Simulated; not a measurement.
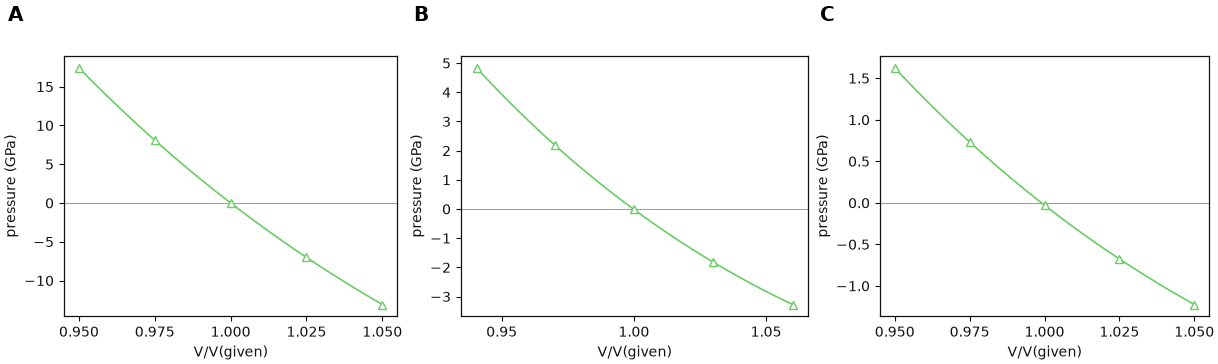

Each panel shows the pressure against V/V(given) for one of these solids: Ag, Pm-3m (No. 221), 20.8 Å³/atom; Br, Fm-3m (No. 225), 26.3 Å³/atom; RuN, Fm-3m (No. 225), 10.0 Å³/atom.

Calculation: periodic Kohn-Sham DFT of a crystal at fixed atoms, scaled to the stated factor times the given cell; pressure positive in compression, energy less spherical unpolarised free atoms. Level: PBE.

Question: Match the panels to the solids.

Answer: A is RuN (pressure from −13.1 GPa to 17.4 GPa); B is Ag (pressure from −3.273 GPa to 4.835 GPa); C is Br (pressure from −1.224 GPa to 1.624 GPa).

Time and hardware: 15 timed runs behind this took 2.1 to 10 s of wall time each (median 2.4 s), on one thread (processor not recorded). The program was a development build.
